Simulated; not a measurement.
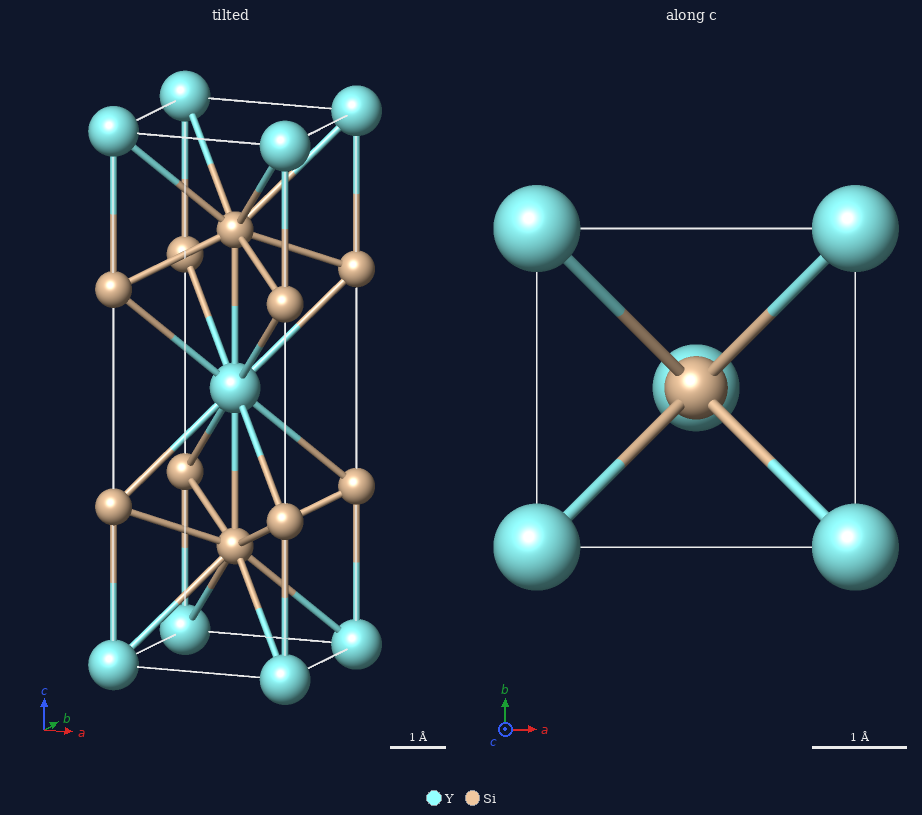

The figure gives a ball-and-stick picture of the atoms, viewed slightly off an axis and along the c axis. The parallelepiped is the conventional unit cell.

YSi$_{2}$, space group I4/mmm (No. 139), a = 3.393 Å, b = 3.393 Å, c = 9.956 Å, α = 90.00°, β = 90.00°, γ = 90.00°. The initial geometry was a structure type filled with these elements by a generator (whether the compound takes this form wasn't checked). Earlier steps of the study, as a rule a relaxation of our own, may have changed the cell and positions, so they can lie some per cent off the listed ones. A calculation with the program used it as input.

This one geometry was computed with an electronic-structure code (DFT, plane waves, PAW) at four levels of theory: PBE with spin-orbit coupling, PBEsol, r2SCAN and LDA.

Q: Which level gives the highest pressure at this volume, and what does that say about its equilibrium volume?

A: Highest: PBE with spin-orbit coupling (0.0 GPa) and r2SCAN (-0.2 GPa), which points to the largest equilibrium volume. Lowest, with the smallest volume: LDA (-4.7 GPa). Levels within 0.5 GPa of each other can't be told apart.

Q: How does the band gap change with the level of theory?

A: All levels give a metal.

Q: Collect the results in a table.

A:
| level | cutoff (eV) | k-mesh of the run's cell | gap (eV) | pressure (GPa) |
| --- | --- | --- | --- | --- |
| PBE with spin-orbit coupling | 420 | 14×14×14 | metal | 0.0 |
| PBEsol | 420 | 14×14×14 | metal | -2.8 |
| r2SCAN | 500 | 14×14×14 | metal | -0.2 |
| LDA | 420 | 14×14×14 | metal | -4.7 |

Gaps are taken on the k-mesh, the band path or extra points of each run.

Wall time of the runs with 3 atoms in the input: PBEsol single point, 5.7 s; LDA single point, 5.7 s; r2SCAN single point, 18 s; PBE single point with spin-orbit coupling, 52 s. They ran on 2 threads of Arm Neoverse V2. Launch command: `dft run input.yaml --threads 2 --pin off --max-ram 2662MiB --backend cpu --events-out ev --progress --plain --runs-dir out`. This isn't a like-for-like benchmark. The hosts were shared with other jobs. The program was a development build.
